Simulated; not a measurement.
**Co$_{2}$O$_{3}$: density, localisation and related maps**

Input

```
crystal:
  lattice:
    - [2.7737720221, 0.0, 0.0]
    - [-1.3868860111, 2.4021570354, 0.0]
    - [0.0, 0.0, 7.8269853086]
  atoms:
    - { symbol: Co, position: [0.3333333333, 0.6666666667, 0.1698493922] }
    - { symbol: Co, position: [0.6666666667, 0.3333333333, 0.8301506078] }
    - { symbol: O, position: [0.0, 0.0, 0.0] }
    - { symbol: O, position: [0.3333333333, 0.6666666667, 0.713680755] }
    - { symbol: O, position: [0.6666666667, 0.3333333333, 0.286319245] }
basis:
  ecutwfc: 500
kpoints:
  mp_grid: { grid: [12, 12, 4] }
  band_path:
    path:
      - [[0.0, 0.0, 0.0], [0.5, 0.0, 0.0], [0.33333333, 0.33333333, 0.0], [0.0, 0.0, 0.0], [0.0, 0.0, 0.5], [0.5, 0.0, 0.5], [0.33333333, 0.33333333, 0.5], [0.0, 0.0, 0.5]]
      - [[0.5, 0.0, 0.5], [0.5, 0.0, 0.0]]
      - [[0.33333333, 0.33333333, 0.5], [0.33333333, 0.33333333, 0.0]]
    npoints: 14
hamiltonian:
  xc: r2scan
scf:
  occupations: { method: gaussian, width: 0.1 }
  n_extra_bands: 12
output:
  forces: true
  stress: true
  eigenvalues: true
  populations: true
  dos: { projected: true, de: 0.02, nscf_kmesh: { grid: [15, 15, 5] } }
  bader: true
  write_density: true
  write_potential: true
  elf: true
  volumetric_format: npy
```

Run with:

```sh
dft run input.yaml --threads 1 --pin off --max-ram 2560MiB --backend cpu --events-out ev --progress --plain --runs-dir out
```

Below, planes, directions and counts refer to the conventional cell (a = 2.77 Å, b = 2.77 Å, c = 7.83 Å, α = 90.00°, β = 90.00°, γ = 120.00°).

Space group P-3m1; a generated structure, not necessarily the stable one; not relaxed (largest force 0.7 eV/Å); computed pressure about −7 GPa in this cell; computed without spin polarisation.

All numbers below come from DFT r2SCAN, scalar-relativistic, plane waves, PAW.

Core electrons are frozen (PAW), and the valence fields are smoothed inside the atomic spheres.

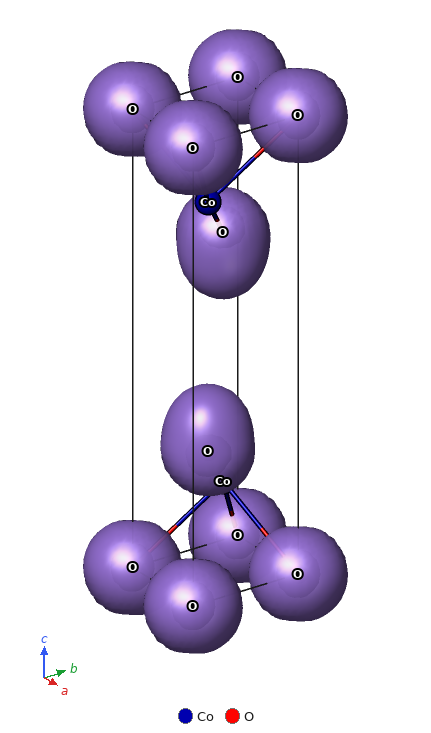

Figure 1. Isosurface of the electron localisation function at 0.7 (purple), seen slightly off an axis. Core shells and regions of very low density are left out. Sticks mark near contacts.

Question: Describe the localisation domains.

Answer: The surface consists of three regions wrapped around O (the valence shell of each), counted in one cell of 5 atoms. Any copies at cell faces, edges or corners count once. Along the contacts the grid gives the following. Co–O (1.84 Å): the ELF peaks at about 0.85 in the valence shell of O, 0.6 Å from its nucleus, and is about 0.25 at the midpoint; no localised pair shows between them. Co–O (2.08 Å): the ELF peaks at about 0.80 in the valence shell of O, 0.7 Å from its nucleus, and is about 0.15 at the midpoint: no shared electron pair shows on this line.

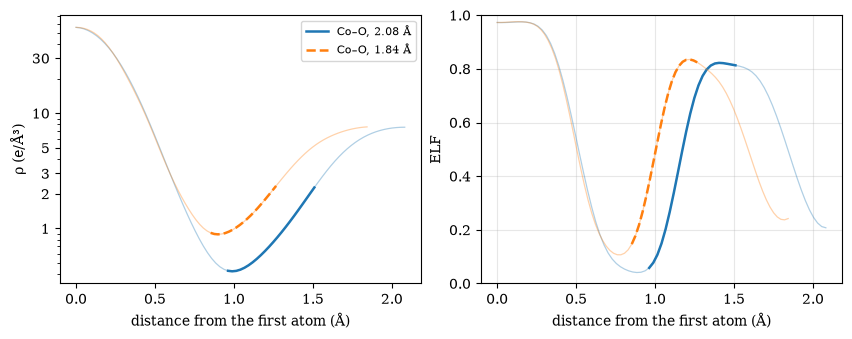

Figure 2. Valence pseudo-density and ELF along straight lines between neighbouring atoms. Thin, pale parts lie inside the atomic spheres.

Question: Compare the contacts.

Answer: Co–O (2.08 Å): ρ is about 0.44 e/Å³ halfway; the ELF peaks at about 0.80 in the valence shell of O, 0.7 Å from its nucleus, and is about 0.15 at the midpoint: no shared electron pair shows on this line.
Co–O (1.84 Å): ρ is about 0.9 e/Å³ halfway; the ELF peaks at about 0.85 in the valence shell of O, 0.6 Å from its nucleus, and is about 0.25 at the midpoint; no shared electron pair shows on this line.

Question: Does the calculation make it a metal, or give it a gap?

Answer: It is gapped, with a Kohn–Sham gap of 0.53 eV on the k-point mesh, an upper bound to the gap of this method.

Question: Which way does charge flow, and how much by Bader's partition?

Answer: Electrons move from Co towards O. Bader charges: Co +1.42 and O −1.20 to −0.82 e.

Cost: the r2SCAN single point behind this (5 atoms in its input) took 48 s on one thread of Intel Xeon 6975P-C (Granite Rapids), with a peak memory of 0.59 GiB. The host was shared, and the program was a development build.
